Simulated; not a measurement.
Single-point calculation of Zn2SeS

The run: single-point calculation of Zn2SeS (Cmcm, 8 atoms in the cell). Method and program: DFT, r2SCAN+rVV10, plane waves, PAW, no spin polarisation.

The structure was built on a prototype by a generator; it need not be a known phase. The geometry comes from this level: r2scan-rvv10. Figures and captions count atoms from 1; the log counts them from 0 in places.

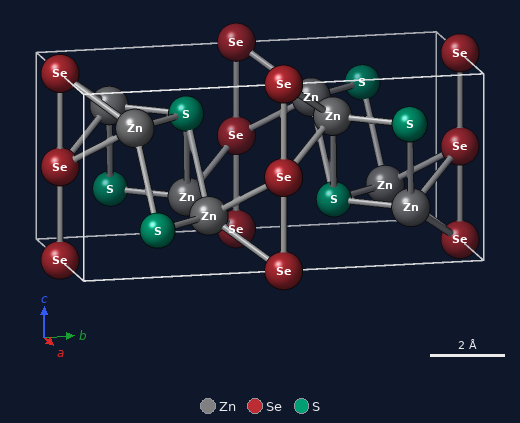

The structure as given in the input (ball-and-stick view of the cell 2 times as large as that of the calculation, set on its symmetry axes, seen slightly off an axis). An atom can appear more than once, as a periodic image.

**Summary**

| quantity | value |
| --- | --- |
| outcome | converged |
| space group (tolerance 0.01 Å) | Cmcm (63) |
| electrons treated | 92 |
| free energy | −26064.1205 eV |
| Fermi energy | 7.665 eV |
| band gap | none (metallic) |
| pressure | −0.17 GPa |
| largest force (length of the vector) | 0.231 eV/Å |
| hardware | 4 threads of Arm Neoverse V1, 24 GiB of memory available, shared host |
| wall time | 27 s (CPU time 1.8 min) |
| peak memory | 1.3 GiB |

**Input file**
```yaml
crystal:
  lattice:
    - [2.7382074031, -5.5862068018, 0.0]
    - [2.7382074031, 5.5862068018, 0.0]
    - [0.0, 0.0, 5.1873782266]
  atoms:
    - { symbol: Zn, position: [0.9280695372, 0.618326997, 0.25] }
    - { symbol: Zn, position: [0.0719304628, 0.381673003, 0.75] }
    - { symbol: Zn, position: [0.381673003, 0.0719304628, 0.25] }
    - { symbol: Zn, position: [0.618326997, 0.9280695372, 0.75] }
    - { symbol: Se, position: [0.5, 0.5, 0.5] }
    - { symbol: Se, position: [0.5, 0.5, 0.0] }
    - { symbol: S, position: [0.1847743867, 0.8152256133, 0.75] }
    - { symbol: S, position: [0.8152256133, 0.1847743867, 0.25] }
kpoints:
  mp_grid: { grid: [6, 6, 6] }
  band_path:
    path:
      - [0.0, 0.0, 0.0]
      - [-0.5, 0.5, 0.0]
      - [-0.3100673774, 0.6899326226, 0.0]
      - [0.3100673774, 0.3100673774, 0.0]
      - [0.0, 0.0, 0.5]
      - [0.3100673774, 0.3100673774, 0.5]
      - [-0.3100673774, 0.6899326226, 0.5]
      - [-0.5, 0.5, 0.5]
      - [0.0, 0.5, 0.0]
    npoints: 1
hamiltonian:
  xc: r2scan
  dispersion: rvv10
scf:
  occupations: { method: fermi_dirac, width: 0.03 }
  n_extra_bands: 6
output:
  forces: true
  stress: true
  eigenvalues: true
  write_density: true
  write_potential: true
  elf: true
  volumetric_format: npy
```

Command:
```bash
dft run input.yaml --threads 4 --pin off --max-ram 4608MiB --backend cpu --events-out ev --progress --plain --runs-dir out
```

**What the program printed**
```
scf.n_extra_bands = 6 over 46 filled bands (N_el = 92.0): the run solves 52 bands
Engine: dft, aarch64-unknown-linux-gnu
Pseudopotentials: kind: paw
Pseudopotential: Zn, paw, valence charge 12, recommended cutoff 500 eV (meta_gga), Zn.paw
Pseudopotential: Se, paw, valence charge 16, recommended cutoff 500 eV (meta_gga), Se.paw
Pseudopotential: S, paw, valence charge 6, recommended cutoff 500 eV (meta_gga), S.paw
Functional definition: r2SCAN+rVV10
  parameter k0 = 0.174
  parameter k1 = 0.065
  parameter a1 = 4.9479
  exchange = r2scan_x(k0 = k0, k1 = k1, a1 = a1)
  correlation = r2scan_c + rvv10(11.95, 0.0093)
Crystal: 8 atoms, lattice volume = 158.694 Å³
Basis set: ecut = 500 eV, 4043 PW (Γ), exchange–correlation on 216×216×180 points (64 copies of the dense FFT grid, shifted against one another)
Bands: 52, of which v1, the nominal top of the filled ones, is band 46 counted from 1 (45 counted from 0)
Symmetry: 8 space group operations
Space group: Cmcm (ITA 63), of the structure as read, at distance tolerance 5.4e-5 Å
k-points: 52 of 216
Non-local potential: Zn, projectors of the file, l = 0: 2, l = 1: 2, l = 2: 3, l = 3: 1
Non-local potential: Se, projectors of the file, l = 0: 2, l = 1: 2, l = 2: 3, l = 3: 1
Non-local potential: S, projectors of the file, l = 0: 2, l = 1: 2, l = 2: 2
PAW form: soft (Blöchl's): semilocal exchange-correlation on the pseudo side does not see the compensation charge
rVV10 density: all electrons in the spheres
PAW frozen core: Zn, regenerated for the run's functional (the file was generated under x = pbe(κ = 0.804, μ = 0.2195149727645171), c = pbe(β = 0.06672455060314922))
PAW frozen core: Se, regenerated for the run's functional (the file was generated under x = pbe(κ = 0.804, μ = 0.2195149727645171), c = pbe(β = 0.06672455060314922))
PAW frozen core: S, regenerated for the run's functional (the file was generated under x = pbe(κ = 0.804, μ = 0.2195149727645171), c = pbe(β = 0.06672455060314922))
PAW one-centre angular grid: Zn, 590 points (default); XC on 261 of its mesh's 2673 points in the sphere
PAW one-centre angular grid: Se, 590 points (default); XC on 160 Gauss nodes
PAW one-centre angular grid: S, 302 points (default); XC on 160 Gauss nodes
Initial density: superposition of atomic densities (neutral atoms: chi_scale 0, normalization atom), corrected by the library's trained network
Initial wavefunctions: pseudopotential atomic-orbital guess
Functional: x = r2scan, c = r2scan + rvv10(b = 11.95, C = 0.0093); τ floored in thin density (d = 2e-4 eV/Å³)
SCF iter   1: F=—  HF=-26064.121149 eV  |F-HF|=—  |Δ(HF+E_count)|=         —  Δρ=1.47e-2  dr2=1.75e-1  dr2_τ=1.86e-2  ethr=1.77e-3  ⟨swp⟩=6.5  Hψ=11394  notcnv=0
preconditioner: auto → LDOS  [metal: Δε(μ)=0.026 eV  Ē_g=9.864 eV  σ=0.030 eV  W_gap=0.21  n_scr=38 (ndim 8)  ℏωp=25.0 eV  f_vac=0.031  D(μ)=1.20/eV (n_scr^D=2)  β→1.0]
SCF iter   2: F=—  HF=-26064.323970 eV  |F-HF|=—  |Δ(HF+E_count)|=   2.03e-1  Δρ=1.89e-2  dr2=3.55e-1  dr2_τ=2.84e-3  ethr=1.90e-4  ⟨swp⟩=4.0  Hψ=7098  notcnv=0  defer=75  recentre
SCF iter   3: F=—  HF=-26064.125184 eV  |F-HF|=—  |Δ(HF+E_count)|=   1.99e-1  Δρ=5.02e-3  dr2=1.94e-2  dr2_τ=7.18e-5  ethr=1.90e-4  ⟨swp⟩=3.0  Hψ=5332  notcnv=0  defer=75
SCF iter   4: F=—  HF=-26064.120622 eV  |F-HF|=—  |Δ(HF+E_count)|=   4.56e-3  Δρ=3.55e-4  dr2=2.86e-4  dr2_τ=3.99e-5  ethr=2.11e-5  ⟨swp⟩=2.0  Hψ=4531  notcnv=0  defer=75
SCF iter   5: F=—  HF=-26064.120509 eV  |F-HF|=—  |Δ(HF+E_count)|=   1.13e-4  Δρ=1.16e-4  dr2=1.79e-5  dr2_τ=4.73e-7  ethr=3.11e-7  ⟨swp⟩=2.0  Hψ=5030  notcnv=0  defer=75
SCF iter   6: F=—  HF=-26064.120510 eV  |F-HF|=—  |Δ(HF+E_count)|=   8.18e-7  Δρ=3.76e-5  dr2=3.05e-6  dr2_τ=1.38e-7  ethr=1.95e-8  ⟨swp⟩=2.0  Hψ=4511  notcnv=0  defer=75
SCF iter   7: F=—  HF=-26064.120510 eV  |F-HF|=—  |Δ(HF+E_count)|=   7.74e-7  Δρ=8.84e-6  dr2=1.53e-7  dr2_τ=8.03e-9  ethr=3.32e-9  ⟨swp⟩=2.0  Hψ=4825  notcnv=0  defer=75
SCF iter   8: F=-26064.120511 eV  HF=-26064.120511 eV  |F-HF|=2.17e-9  |Δ(HF+E_count)|=   7.20e-8  Δρ=2.71e-6  dr2=1.55e-8  dr2_τ=6.63e-10  ethr=1.09e-10  ⟨swp⟩=13.7  Hψ=20426  notcnv=0
SCF 1 converged in 8 iterations: F = -26064.120511 eV  dr2 = 1.55e-8
  greatest PAW one-centre occupation: 1.000 electrons in one spin orbital (limit 2), on the Se atom at site 5 (counted from 0), in its partial waves of l = 2
NSCF: frozen V_eff on 9 k-points
SCF converged after 8 iterations
Free energy (F): -26064.120511 eV
Harris-Foulkes:  -26064.120511 eV  (|F-HF|=2.17e-9)
Internal energy: -26064.117267 eV  (E = F + TS)
E sigma→0 (E₀):  -26064.118889 eV
Entropy (-TS):   -0.003244 eV (-0.405 meV/atom)
Fermi energy:    7.665202 eV
--- Per-component energies (eV) ---
  E_band       = -741.403616
  E_kinetic    = 969.344114
  E_local      = -12925.209288  (includes V_loc(G=0)·N_el)
  E_nonlocal   = 1339.051210
  E_hartree    = 5846.281405
  E_xc         = -864.754906
  E_vxc        = -608.873355  (∫ρ·V_xc dr)
  E_paw        = -12469.569697  (= ΣΔE_a)
  E_vpaw       = -1239.110219  (= ΣTr[D̂ρ^β])
  E_aug_tail   = -0.000370  (compensation charges beyond the density's cutoff)
  E_vtau       = 30.830227  (kinetic-family band-sum trace: ∫τ·v_τ [+ j·A + Jᵃ·Aᵃ] dr)
  E_ewald      = -7954.780185
  E_core_change = -4.479549  (= ΣΔE_core)
  E_smearing   = -0.003244  (= −TS)
  E_closure    = -0.000000  (closes the sum)
  Σ components = -26064.120511   (vs F -26064.120511, Δ=0.00e0)
--- Forces (eV/Å), atoms counted from 1 ---
  atom   1  Zn     0.18304036    -0.14046079     0.00000000
  atom   2  Zn    -0.18304036     0.14046079     0.00000000
  atom   3  Zn    -0.18304036    -0.14046079     0.00000000
  atom   4  Zn     0.18304036     0.14046079     0.00000000
  atom   5  Se    -0.00000000     0.00000000     0.00000000
  atom   6  Se    -0.00000000     0.00000000     0.00000000
  atom   7  S      0.00000000     0.07372275     0.00000000
  atom   8  S      0.00000000    -0.07372275     0.00000000
  max |Σ_I F_I| component: 2.78e-17 eV/Å
--- Stress (GPa, compression-positive) ---
        0.617388       0.000000       0.000000
        0.000000       0.817837       0.000000
        0.000000       0.000000      -1.931532
  P = ⅓ Tr σ = -0.1654 GPa (-1.654 kbar)
--- Band table (eV; the first three rows and the last of 52) ---
  k-point 0: bands = ["-41.0922", "-41.0211", "-41.0118", "-41.0040", "-40.9910", "-40.9823", "-40.8289", "-40.8269", "-40.8253", "-40.8232", "-7.8878", "-5.8645", "-5.4810", "-3.9598", "-0.7669", "-0.1037", "-0.0833", "0.0132", "0.3591", "0.3720", "0.4091", "0.4385", "0.5009", "0.5474", "0.5633", "0.5666", "0.5740", "0.5965", "0.6496", "0.7168", "0.7863", "0.7951", "0.7970", "0.8925", "1.0018", "2.5442", "3.0598", "3.2637", "3.8442", "3.9137", "5.2774", "5.5114", "5.5899", "5.7322", "6.6434", "6.6804", "6.7671", "10.1331", "10.3203", "11.2442", "12.5620", "12.9805"]
  k-point 1: bands = ["-41.0874", "-41.0258", "-41.0105", "-41.0026", "-40.9924", "-40.9838", "-40.8288", "-40.8270", "-40.8251", "-40.8234", "-7.7444", "-5.8171", "-5.5423", "-4.4725", "-0.4968", "-0.0898", "-0.0393", "0.0383", "0.3719", "0.3788", "0.3929", "0.3957", "0.4920", "0.5167", "0.5612", "0.5700", "0.5825", "0.5995", "0.6492", "0.7290", "0.7745", "0.7923", "0.8202", "0.8994", "1.3700", "2.8060", "3.1923", "3.3511", "3.5393", "3.6594", "4.4106", "5.4481", "5.9484", "6.1114", "6.2229", "6.9378", "7.0185", "10.6740", "10.9028", "11.2334", "11.5852", "12.8610"]
  k-point 2: bands = ["-41.0744", "-41.0388", "-41.0066", "-40.9987", "-40.9962", "-40.9879", "-40.8284", "-40.8274", "-40.8248", "-40.8237", "-7.3210", "-5.8901", "-5.6887", "-5.2086", "-0.2835", "-0.1154", "0.0839", "0.1009", "0.3479", "0.3487", "0.4038", "0.4254", "0.4761", "0.4967", "0.5272", "0.5573", "0.5638", "0.6306", "0.6526", "0.6886", "0.7712", "0.7855", "0.8589", "0.9075", "2.0831", "3.0132", "3.0530", "3.5860", "3.6226", "4.0322", "4.1582", "4.8274", "5.2405", "5.5552", "5.9171", "8.3129", "8.3658", "8.9998", "11.3474", "11.3979", "11.8183", "12.3447"]
  k-point 51: bands = ["-41.0566", "-41.0566", "-41.0014", "-41.0014", "-40.9933", "-40.9933", "-40.8279", "-40.8279", "-40.8242", "-40.8242", "-6.4564", "-6.4564", "-5.7485", "-5.7485", "-0.2004", "-0.2004", "0.1313", "0.1313", "0.2486", "0.2486", "0.3900", "0.3900", "0.4543", "0.4543", "0.5131", "0.5131", "0.6165", "0.6165", "0.6866", "0.6866", "0.7593", "0.7593", "0.8519", "0.8519", "2.2023", "2.2023", "3.3486", "3.3486", "4.6324", "4.6324", "5.3639", "5.3639", "5.6687", "5.6687", "6.4640", "6.4640", "9.0366", "9.0366", "10.4540", "10.4540", "11.1684", "11.1684"]
```

**File rho_z.tsv**
```
# z_ang	rho[e/angstrom^3]
# format = dft-planar-average/11
# lattice	2.738207403	-5.586206802	0.000000000
# lattice	2.738207403	5.586206802	0.000000000
# lattice	0.000000000	0.000000000	5.187378227
# sites	8
# site	30	4.234354438	-1.730285885	1.296844557
# site	30	1.242060368	1.730285885	3.890533670
# site	30	1.242060368	-1.730285885	1.296844557
# site	30	4.234354438	1.730285885	3.890533670
# site	34	2.738207403	0.000000000	2.593689113
# site	34	2.738207403	0.000000000	0.000000000
# site	16	2.738207403	3.521830930	3.890533670
# site	16	2.738207403	-3.521830930	1.296844557
0.000000	7.186692e-1
0.115275	6.631908e-1
0.230550	5.345765e-1
0.345825	4.065741e-1
0.461100	3.264910e-1
0.576375	3.009535e-1
0.691650	3.211747e-1
0.806926	3.899968e-1
0.922201	5.304375e-1
1.037476	7.613813e-1
1.152751	1.032654e0
1.268026	1.198867e0
1.383301	1.139283e0
1.498576	8.994781e-1
1.613851	6.352431e-1
1.729126	4.493778e-1
1.844401	3.484728e-1
1.959676	3.056544e-1
2.074951	3.074716e-1
2.190226	3.593824e-1
2.305501	4.664638e-1
2.420777	6.033863e-1
2.536052	7.041042e-1
2.651327	7.041042e-1
2.766602	6.033863e-1
2.881877	4.664638e-1
2.997152	3.593824e-1
3.112427	3.074716e-1
3.227702	3.056544e-1
3.342977	3.484728e-1
3.458252	4.493778e-1
3.573527	6.352431e-1
3.688802	8.994781e-1
3.804077	1.139283e0
3.919352	1.198867e0
4.034628	1.032654e0
4.149903	7.613813e-1
4.265178	5.304375e-1
4.380453	3.899968e-1
4.495728	3.211747e-1
4.611003	3.009535e-1
4.726278	3.264910e-1
4.841553	4.065741e-1
4.956828	5.345765e-1
5.072103	6.631908e-1
```

**File v_z.tsv**
```
# z_ang	v_es[eV]	v_tot[eV]
# format = dft-planar-average/11
# xc	r2scan
# density_cutoff_ev	2500
# datasets	Zn=:simpson_from_first_knot:soft:shift=0	Se=:simpson_from_first_knot:soft:shift=0	S=:simpson_from_first_knot:soft:shift=0
# lattice	2.738207403	-5.586206802	0.000000000
# lattice	2.738207403	5.586206802	0.000000000
# lattice	0.000000000	0.000000000	5.187378227
# sites	8
# site	30	4.234354438	-1.730285885	1.296844557
# site	30	1.242060368	1.730285885	3.890533670
# site	30	1.242060368	-1.730285885	1.296844557
# site	30	4.234354438	1.730285885	3.890533670
# site	34	2.738207403	0.000000000	2.593689113
# site	34	2.738207403	0.000000000	0.000000000
# site	16	2.738207403	3.521830930	3.890533670
# site	16	2.738207403	-3.521830930	1.296844557
0.000000	8.186259e0	-1.122606e0
0.115275	8.101239e0	-1.215535e0
0.230550	7.862676e0	-1.538416e0
0.345825	7.386606e0	-2.184444e0
0.461100	6.534413e0	-3.244199e0
0.576375	5.372650e0	-4.682287e0
0.691650	4.144592e0	-6.276180e0
0.806926	3.062665e0	-7.745480e0
0.922201	2.195702e0	-9.021113e0
1.037476	1.522019e0	-1.004194e1
1.152751	1.058033e0	-1.073338e1
1.268026	8.537679e-1	-1.109560e1
1.383301	9.217980e-1	-1.096535e1
1.498576	1.260199e0	-1.042529e1
1.613851	1.835526e0	-9.572728e0
1.729126	2.603211e0	-8.406877e0
1.844401	3.577510e0	-7.036303e0
1.959676	4.750801e0	-5.479740e0
2.074951	5.978672e0	-3.925622e0
2.190226	7.009669e0	-2.660438e0
2.305501	7.665358e0	-1.814165e0
2.420777	8.002162e0	-1.343083e0
2.536052	8.164168e0	-1.144943e0
2.651327	8.164168e0	-1.144943e0
2.766602	8.002162e0	-1.343083e0
2.881877	7.665358e0	-1.814165e0
2.997152	7.009669e0	-2.660438e0
3.112427	5.978672e0	-3.925622e0
3.227702	4.750801e0	-5.479740e0
3.342977	3.577510e0	-7.036303e0
3.458252	2.603211e0	-8.406877e0
3.573527	1.835526e0	-9.572728e0
3.688802	1.260199e0	-1.042529e1
3.804077	9.217980e-1	-1.096535e1
3.919352	8.537679e-1	-1.109560e1
4.034628	1.058033e0	-1.073338e1
4.149903	1.522019e0	-1.004194e1
4.265178	2.195702e0	-9.021113e0
4.380453	3.062665e0	-7.745480e0
4.495728	4.144592e0	-6.276180e0
4.611003	5.372650e0	-4.682287e0
4.726278	6.534413e0	-3.244199e0
4.841553	7.386606e0	-2.184444e0
4.956828	7.862676e0	-1.538416e0
5.072103	8.101239e0	-1.215535e0
```

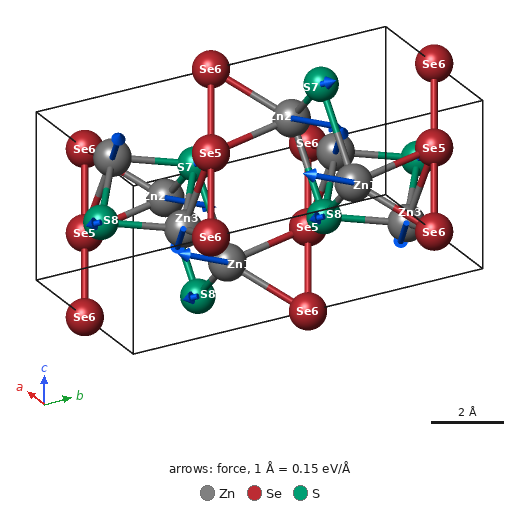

Forces on the atoms as blue arrows (ball-and-stick view of the cell 2 times as large as that of the calculation, set on its symmetry axes, seen at an oblique angle; atoms are numbered from 1 in the order of the input). The largest act on all 4 Zn atoms (0.23 eV/Å); S7, S8 (0.07 eV/Å). The geometry is not a stationary point of this energy.

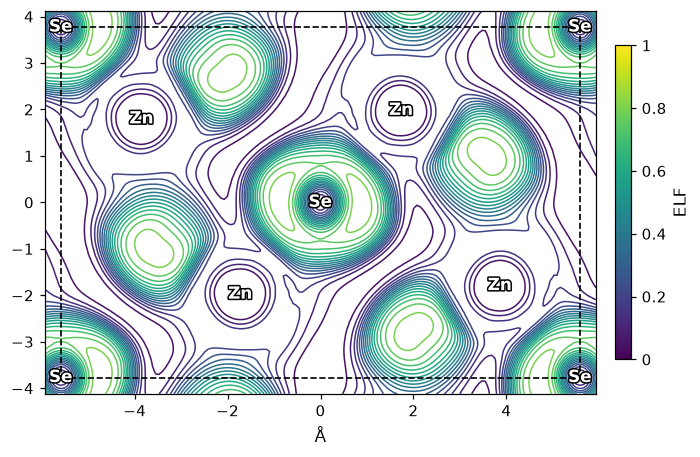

ELF on the (101) plane of the conventional cell. Zn–Se (2.63 Å): the ELF is about 0.45 at the midpoint. The plotted fields are those of the smooth pseudo-waves, so they aren't physical inside the PAW spheres.

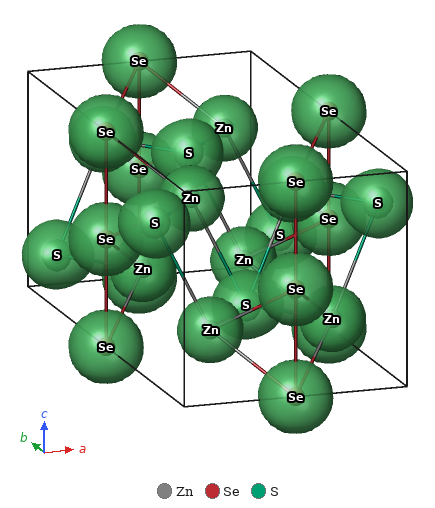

Isosurface of the valence pseudo-density at 0.8 e/Å³ (green), seen slightly off an axis. Sticks mark near contacts. The outline is the cell set on symmetry axes. At this value the density breaks into separate islands; it holds about 70 % of the electrons treated as valence. It is pinched off along the Zn–S (2.33 Å), Se–Se (2.59 Å) and Zn–Se (2.63 Å) contacts. On the grid the lowest density along these lines, outside the cores, is 0.48 e/Å³ (Zn–S, 2.33 Å), 0.4 e/Å³ (Se–Se, 2.59 Å) and 0.29 e/Å³ (Zn–Se, 2.63 Å).
